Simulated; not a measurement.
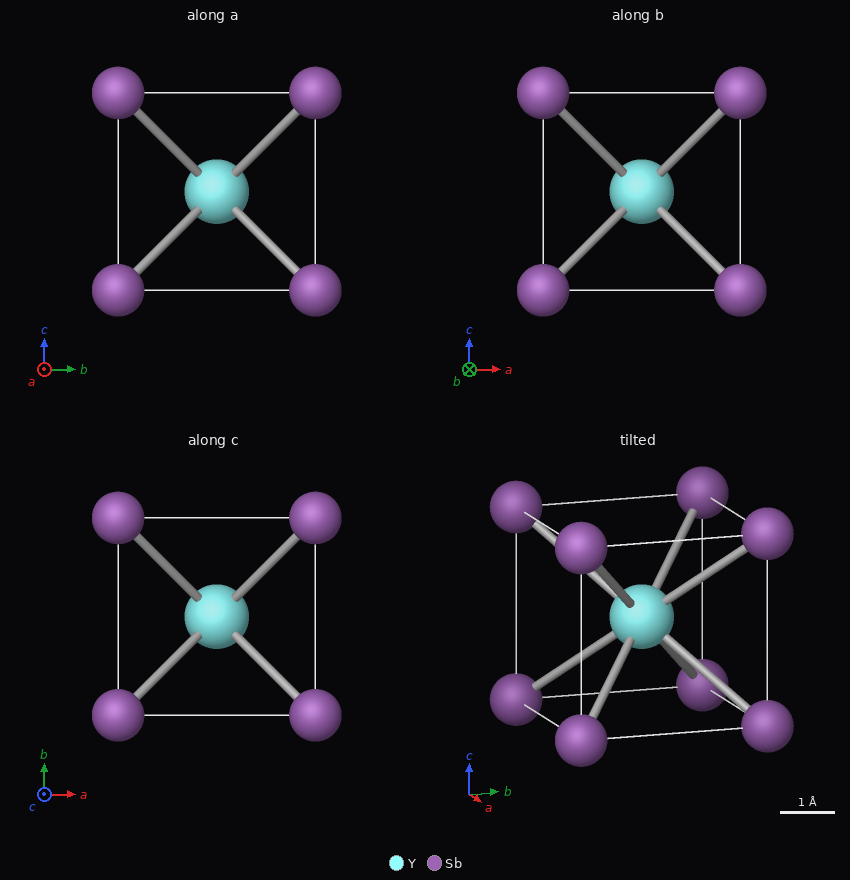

A ball-and-stick rendering, viewed along the a axis, along the b axis, along the c axis and slightly off an axis. The lines enclose the conventional unit cell; boundary atoms appear with their images.

Lattice parameters: a = 3.705 Å, b = 3.705 Å, c = 3.705 Å, α = 90.00°, β = 90.00°, γ = 90.00°.

Question: Convert the drawing into a table of Wyckoff sites.

Answer: Space group Pm-3m (No. 221).
```tsv
atom	site	x	y	z
Y	1b	0.5000	0.5000	0.5000
Sb	1a	0.0000	0.0000	0.0000
```

The model is a generated cell, made by putting these elements into a known structure type (the compound may or may not exist in this form); its atoms and cell weren't optimised. The program was used for an electronic-structure calculation on it.

The run behind this (2 atoms in its input) took 8.8 s on one thread (processor not recorded). The program was a development build.
